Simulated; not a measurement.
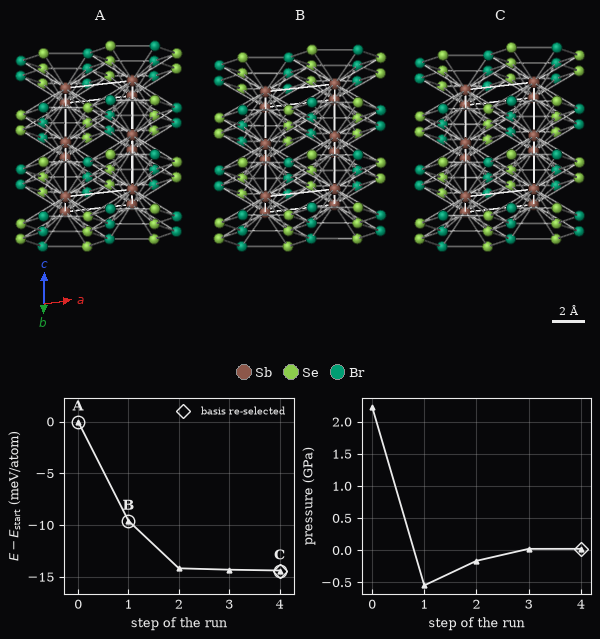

Frames of a relaxation of crystalline SbSeBr (built on the NaBeAs-194 type type), marked on the history of the run. A ball-and-stick model of the cell of the calculation, seen from a free direction.

The calculation used an electronic-structure code, DFT, r2SCAN+rVV10, plane waves, PAW. Set-up: plane-wave cutoff 500 eV; k-point mesh 6 × 6 × 4; occupations fermi dirac; smearing width 0.03 eV; no spin polarisation; cell and atoms relaxed; force threshold 0.01 eV/Å; at most 120 steps.

### What happens along the run?

The energy falls by 14.4 meV per atom in 3 accepted moves (4 points after the start). All forces vanish by symmetry, so only the cell relaxes. The pressure goes from 2.23 to 0.02 GPa. The SCF was repeated once at an unchanged geometry on a basis and grid sized afresh for the cell, which shifted the energy by 0.1 meV per atom at most. The atoms keep their places relative to the cell (all moves are under 0.005 Å). The drawn cell changes as follows: a = b 4.876 → 4.988 Å (+2.3 %), c 7.017 → 6.908 Å (−1.5 %); the volume changes by +3.0 %. Some distances before and after: Br–Se 2.815 → 2.880 Å, Sb–Se 3.317 → 3.358 Å, Br–Sb 3.317 → 3.358 Å. The space group stays P6_3/mmc (No. 194). The run took 2.6 min on 2 threads of Intel(R) Xeon(R) Processor @ 2.50GHz (Skylake/Cascade Lake), with other jobs on the host, peak memory 1.1 GiB. Energy changes below include the shifts from bases selected anew. From step 0 to 1: volume +3.8 %, energy −9.6 meV per atom. From step 1 to 4: volume −0.7 %, energy −4.8 meV per atom.

```csv
step,"E − E(0), meV/atom","pressure, GPa","volume, Å³/atom",note
0,0.00,2.23,24.077,
1,-9.59,-0.55,24.991,
2,-14.17,-0.16,24.881,
3,-14.31,0.02,24.810,
4,-14.38,0.02,24.810,"same geometry, new basis"
```
